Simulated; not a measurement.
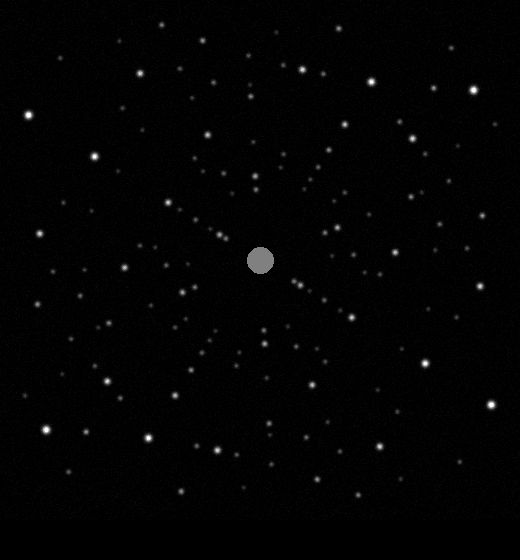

Simulated back-reflection Laue pattern (white X-rays, 0.45 to 2.2 Å, flat plate covering ±45° about the beam, kinematic intensities, seen from the source).

Q: Which symmetry elements lie along the beam?

A: 2mm: a twofold axis with two mirror lines.

The crystal is Ge, space group Pm-3n (No. 223), a = 5.455 Å. Structure: the input geometry of an electronic-structure calculation (not necessarily at equilibrium); the starting structure was generated, so it need not be a known form of this composition.

Q: Which direction points towards the source?

A: [110] or one equivalent to it by a rotation of the Laue group. In Laue class m-3m no other family of directions with a member of indices 0 and ±1 has this symmetry.

Cost: the run behind this (8 atoms in its input) took 4.1 s of wall time on 4 threads of Arm Neoverse V1, with a peak memory of 0.61 GiB. The host was shared, and the program was a development build.
